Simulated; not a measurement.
The coordinates of a crystal:

```cif
data_structure
_symmetry_space_group_name_H-M 'P 1'
_symmetry_Int_Tables_number 1
_cell_length_a 6.7411
_cell_length_b 3.8915
_cell_length_c 6.8779
_cell_angle_alpha 90.000
_cell_angle_beta 91.719
_cell_angle_gamma 90.000
_cell_volume 180.35
loop_
_atom_site_label
_atom_site_type_symbol
_atom_site_fract_x
_atom_site_fract_y
_atom_site_fract_z
_atom_site_occupancy
Gd1 Gd 0.33333 0.00000 0.71015 1
Gd2 Gd 0.16667 0.50000 0.28985 1
O1 O 0.33333 0.00000 0.37502 1
O2 O 0.16667 0.50000 0.62498 1
Se1 Se 0.00000 0.00000 0.00000 1
Gd3 Gd 0.83333 0.50000 0.71015 1
Gd4 Gd 0.66667 0.00000 0.28985 1
O3 O 0.83333 0.50000 0.37502 1
O4 O 0.66667 0.00000 0.62498 1
Se2 Se 0.50000 0.50000 0.00000 1
```

> Describe what this structure looks like.

The formula is Gd2SeO2. The structure has C2/m (No. 12) symmetry and a base-centred monoclinic lattice. The cell has 10 atoms, namely 4 Gd, 2 Se, 4 O. The neighbours of Gd are four O and three Se (2.31 to 2.34 Å to O, 2.98 to 3.05 Å to Se). About every O there are four Gd in a distorted tetrahedral arrangement at 2.31 to 2.34 Å. Se is coordinated by six Gd in a distorted octahedral arrangement at 2.98 to 3.05 Å. The bonds build a three-dimensional framework.

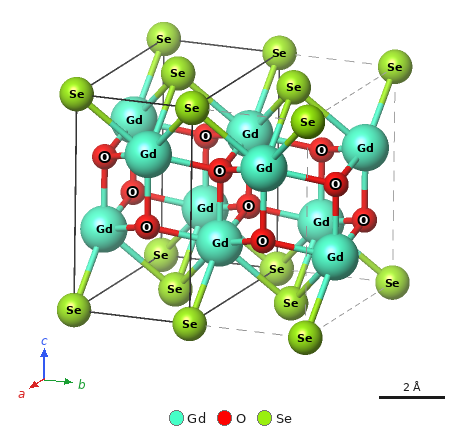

The image is a ball-and-stick drawing of a crystal, viewed slightly off an axis. The drawing covers 1×2×1 cells, and the solid lines enclose one conventional unit cell. Colours: gadolinium teal, selenium green, oxygen red.

The initial geometry was a structure type known for this compound. The cell was then strained or its atoms displaced on purpose. The program was used for an electronic-structure calculation on it.

Cost: the r2SCAN single point behind this (5 atoms in its input) took 42 s of wall time on 4 threads of Arm Neoverse V1, with a peak memory of 1.1 GiB. Launch command: `dft run input.yaml --threads 4 --pin off --max-ram 8192MiB --backend cpu --events-out ev --progress --plain --runs-dir out`. The host was shared with other jobs. The program was a development build.
